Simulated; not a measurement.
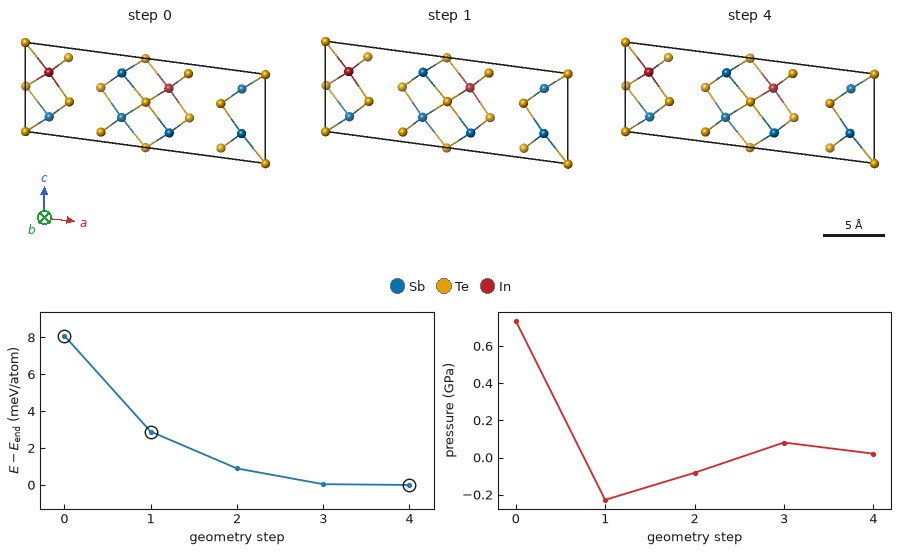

Frames of a relaxation of solid InSb3Te6 (built on the tetradymite host type), marked on the history of the run. A ball-and-stick model of the conventional cell (2 times the calculation's cell), seen along the b axis. Lengths and directions refer to the drawn axes.

The calculation used DFT, r2SCAN+rVV10, plane waves, PAW.

The input:
```yaml
crystal:
  lattice:
    - [9.9878563163, -2.1404572821, -0.1115599257]
    - [9.9878563163, 2.1404572821, -0.1115599257]
    - [-0.8907288133, 0.0, 7.2932209183]
  atoms:
    - { symbol: Sb, position: [0.9010234615, 0.9010234615, 0.2995344326] }
    - { symbol: Sb, position: [0.6000549787, 0.6000549787, 0.1988670664] }
    - { symbol: Te, position: [0.1842236514, 0.1842236514, 0.3964316799] }
    - { symbol: Te, position: [0.3155318112, 0.3155318112, 0.105136128] }
    - { symbol: Te, position: [0.0008070233, 0.0008070233, -0.0026962148] }
    - { symbol: Sb, position: [0.4025754149, 0.4025754149, 0.8000702937] }
    - { symbol: In, position: [0.0985105224, 0.0985105224, 0.6980336245] }
    - { symbol: Te, position: [0.6802359417, 0.6802359417, 0.8922063761] }
    - { symbol: Te, position: [0.8145308139, 0.8145308139, 0.6044967069] }
    - { symbol: Te, position: [0.5025063809, 0.5025063809, 0.5079199466] }
kpoints:
  mp_grid: { grid: [6, 6, 4] }
hamiltonian:
  xc: r2scan
  dispersion: rvv10
scf:
  occupations: { method: fermi_dirac, width: 0.02 }
relax:
  f_tol: 0.005
  cell: {}
```

Launched with:
```bash
dft run input.yaml --threads 4 --pin off --max-ram 6451MiB --backend cpu --events-out ev --progress --plain --runs-dir out
```

> What happens along the run?

The run was cut off at its time limit before it had confirmed the relaxation, so the last structure need not be the relaxed one. After 4 geometry steps the energy has fallen by 8.1 meV per atom. Largest force component: 0.25 eV/Å at the start, 0.0095 eV/Å at the end. The pressure goes from 0.74 to 0.02 GPa. Te8 moves most relative to the cell: 0.15 Å along [−2 0 −1]. Largest moves by element: Te 0.15 Å, Sb 0.08 Å, In 0.08 Å. The drawn cell changes as follows: a 19.977 → 20.711 Å (+3.7 %), b 4.281 → 4.278 Å (−0.1 %), c 7.347 → 7.373 Å (+0.3 %), β 97.6° → 97.3°; the volume changes by +4.0 %. Among the contacts that change: Sb2–Te10 3.182 → 3.220 Å, Sb1–Te5 3.174 → 3.211 Å, Sb1–Te10 3.196 → 3.229 Å, Sb1–Te9 3.005 → 2.979 Å. The space group stays Cm (No. 8). Cost: 7.6 min on 4 threads of Arm Neoverse V1 (shared host), peak memory 2.3 GiB. From step 0 to 1: Te8 moves most (0.10 Å), volume +3.5 %, energy −5.2 meV per atom. From step 1 to 4: Te9 moves most (0.08 Å), volume +0.6 %, energy −2.9 meV per atom.

```csv
step,"E − E(0), meV/atom","largest force component, eV/Å","pressure, GPa","volume, Å³/atom"
0,0.00,0.2458,0.74,31.141
1,-5.20,0.1145,-0.23,32.218
2,-7.20,0.0586,-0.08,32.225
3,-8.06,0.0157,0.08,32.324
4,-8.10,0.0095,0.02,32.401
```
